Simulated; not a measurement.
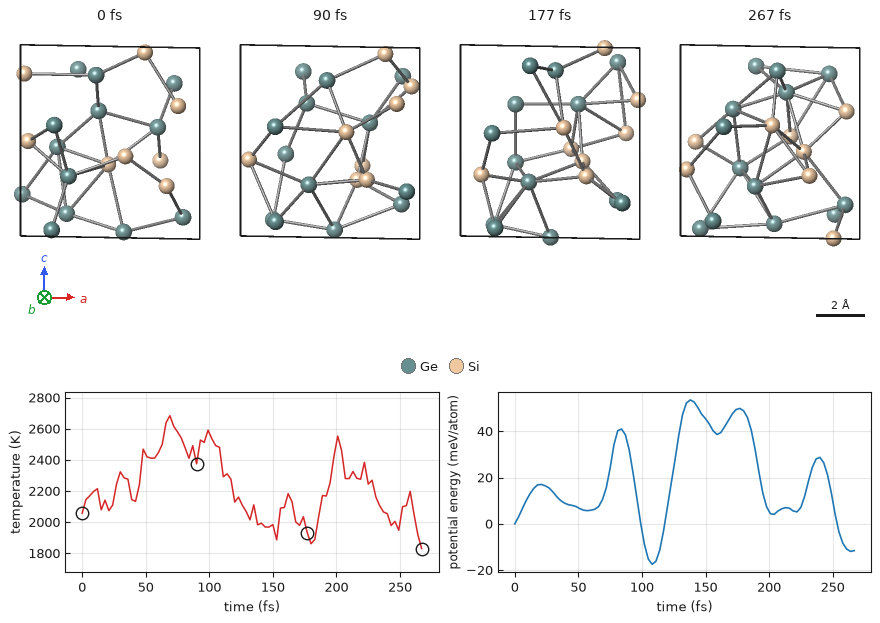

First-principles dynamics of an amorphous cell of composition Si8Ge13 (21 atoms in the cell), 267 fs long. It starts from the last geometry of an earlier run, with fresh velocities. Frames and the history of the run. A ball-and-stick model of the simulation cell, seen along the b axis. Atoms that leave the cell re-enter on the other side. Bonds to atoms that aren't drawn are left out.

Computed with DFT PBE, scalar-relativistic, plane waves, PAW. Set-up: plane-wave cutoff 420 eV; k-point mesh 1 × 1 × 1; Fermi-Dirac smearing 0.186 eV; set temperature 2160 K; time step 3 fs.

Input
```yaml
crystal:
  lattice:
    - [7.560165, 0.189652, -0.066185]
    - [0.189652, 7.81616, 0.119619]
    - [-0.066185, 0.119619, 8.062796]
  atoms:
    - { symbol: Ge, position: [0.4323175038, 0.5800660175, 0.6579103274] }
    - { symbol: Ge, position: [0.571995141, 0.593860871, 0.026473416] }
    - { symbol: Ge, position: [0.1847522113, 0.091248423, 0.5790826398] }
    - { symbol: Ge, position: [0.2535980914, 0.7383686119, 0.1173526911] }
    - { symbol: Ge, position: [0.2641025493, 0.3058386574, 0.3130110115] }
    - { symbol: Ge, position: [0.2022353241, 0.7478296594, 0.4657192006] }
    - { symbol: Ge, position: [0.9033660553, 0.63651418, 0.1088484657] }
    - { symbol: Ge, position: [0.0059467473, 0.9623856804, 0.2146758795] }
    - { symbol: Ge, position: [0.8548137058, 0.7846208591, 0.8084832541] }
    - { symbol: Ge, position: [0.1696525322, 0.2112325287, 0.0302782265] }
    - { symbol: Ge, position: [0.7622405124, 0.62203786, 0.5774642007] }
    - { symbol: Ge, position: [0.3180974387, 0.9792229901, 0.8730917787] }
    - { symbol: Ge, position: [0.4181216016, 0.3174176962, 0.8444259572] }
    - { symbol: Si, position: [0.0179883159, 0.4261930857, 0.8453617401] }
    - { symbol: Si, position: [0.8762512316, 0.1407857468, 0.6902599386] }
    - { symbol: Si, position: [0.5812839133, 0.2371179338, 0.4222286686] }
    - { symbol: Si, position: [0.0387338709, 0.3723129214, 0.4931322286] }
    - { symbol: Si, position: [0.8116148587, 0.3300940528, 0.2708237057] }
    - { symbol: Si, position: [0.6911762685, 0.1918401963, 0.9673509004] }
    - { symbol: Si, position: [0.7768821925, 0.9400377543, 0.4034433412] }
    - { symbol: Si, position: [0.4857470473, 0.6053345845, 0.3780817856] }
  symmetry: { detect: false }
basis:
  ecutwfc: 420
  xc_grid: 1
kpoints:
  mp_grid: { grid: [1, 1, 1], shift: [0.25, 0.25, 0.25] }
hamiltonian:
  xc: pbe
scf:
  occupations: { method: fermi_dirac, width: 0.1861 }
  lower_state_search: "off"
  convergence: { dr2_threshold: 1.0e-05 }
output:
  forces: true
  stress: true
md:
  timestep: 3.0
  n_steps: 89
  ensemble: nvt_langevin
  friction: 0.005
  temperature: 2160.0
  initial_velocities: maxwell_boltzmann
  seed: 87723
```

Run as
```bash
dft run input.yaml --threads 2 --pin off --max-ram 5120MiB --backend cpu --events-out ev --progress --plain --runs-dir out
```

Describe the run.

Answer. Over the second half the temperature averages 2112 K (spread ±166 K). The potential energy still changes at the end, so equilibrium isn't shown. The potential energy in the second half lies on average 24.2 meV per atom above the first frame. The mean pressure there is 1.2 GPa. Root-mean-square distances from the starting positions over the second half, with the common drift of all atoms taken out: Si 1.66 Å, Ge 1.04 Å. That is a large part of the typical shortest distance between atoms in the first frame, about 2.4 Å and still growing: the atoms leave their places as in a liquid. Bond changes: 7 Si–Si bonds form between 42 fs and 228 fs; 5 Si–Si bonds break between 105 fs and 246 fs.

Limits of the set-up: the periodic images lie only 7.6 Å apart, so the values are limited by the cell's size.

Cost: 4.1 min on 2 threads of Arm Neoverse V2, on a shared host, peak memory 0.68 GiB.
